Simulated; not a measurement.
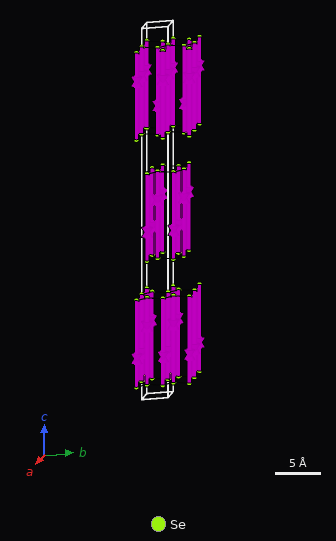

A relaxation of a crystal of Se (built on the C_166 type) (coarse preliminary run). The starting structure is drawn; purple arrows show the displacements (the part carried along by the change of the cell is left out), magnified 5 times.

The picture is a ball-and-stick view of the conventional cell (3 times the calculation's cell), repeated 2 × 2 × 1 with one cell outlined, seen slightly off an axis. Lengths and directions refer to the drawn axes.

Case: C type (R-3m, No. 166).

The calculation used DFT PBE, scalar-relativistic, plane waves, PAW.

Input
```yaml
crystal:
  lattice:
    - [1.5745788783, 0.9090835392, 14.2736278029]
    - [-1.5745788783, 0.9090835392, 14.2736278029]
    - [0.0, -1.8181670785, 14.2736278029]
  atoms:
    - { symbol: Se, position: [0.05, 0.05, 0.05] }
    - { symbol: Se, position: [0.95, 0.95, 0.95] }
    - { symbol: Se, position: [0.283, 0.283, 0.283] }
    - { symbol: Se, position: [0.717, 0.717, 0.717] }
basis:
  ecutwfc: 420
kpoints:
  mp_grid: { grid: [6, 6, 6] }
hamiltonian:
  xc: pbe
scf:
  occupations: { method: gaussian, width: 0.1 }
  lower_state_search: "off"
output:
  forces: true
  stress: true
  eigenvalues: true
relax:
  adjacent_minimum: "off"
  f_tol: 0.04
  max_steps: 70
  cell: { stress_tol: 0.4 }
```

> What did the optimiser do to the structure, and how much energy did it gain?

The energy falls by 8848 meV per atom in 20 accepted moves (23 points after the start). The largest force component goes from 0.58 to 0.013 eV/Å. Pressure: 118.86 GPa at the start and −0.02 GPa at the end. The line search rejected the trial step at point 16 of the run, counted from 0. At 2 points the geometry stayed and the basis and grid were re-selected for the new cell (energy shift of 99.3 meV per atom at most each time). The largest moves relative to the cell, 1.46 Å, are those of Se3 and Se4. Se3 goes along −c. Cell: a = b 3.149 → 4.306 Å (+36.7 %), c 42.821 → 29.954 Å (−30.0 %). Volume +30.8 %. Near-neighbour distances that change, for instance: Se1–Se1 3.149 → 4.306 Å, Se1–Se4 1.818 → 2.581 Å. Among the angles between lasting bonds that change: Se3–Se2–Se3 120.0° → 113.1°. The space group stays R-3m (No. 166). The run took of the order of 2.1 core-minutes on a shared host.
